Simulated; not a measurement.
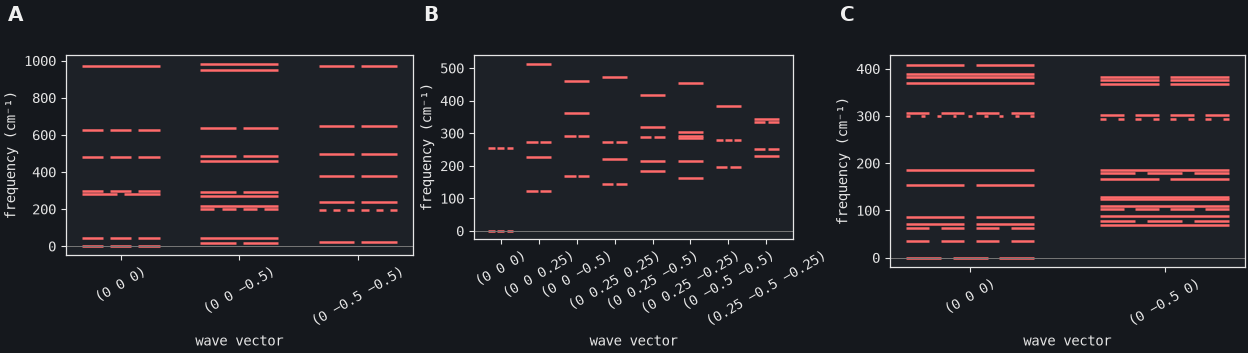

Each panel shows the phonon frequencies at several wave vectors (in fractions of the reciprocal vectors of the given cell) for one of these solids: CaO, Fm-3m (No. 225), 14.1 Å³/atom; LiCl, P6_3mc (No. 186), 21.0 Å³/atom; TiO₂, Fd-3m (No. 227), 24.6 Å³/atom.

Method: harmonic phonon frequencies at the irreducible points of a q mesh with atoms at rest in the given cell, q in fractions of the reciprocal cell vectors, no long-range term at q = 0, imaginary frequencies are negative, the first points where there are many; plane waves with PAW datasets. Level: PBE, no spin polarisation.

Q: Which panel belongs to which solid?

A: A is TiO₂ (modes from 0.0 to 980.1 cm⁻¹); B is CaO (modes from 0.0 to 513.8 cm⁻¹); C is LiCl (modes from 0.0 to 412.6 cm⁻¹).

Timing: 3 timed runs behind this (PBE phonon) took 2.5 to 15 min of wall time each, on one thread of Arm Neoverse V1 or Arm Neoverse V2. The hosts were shared, and the program was a development build.
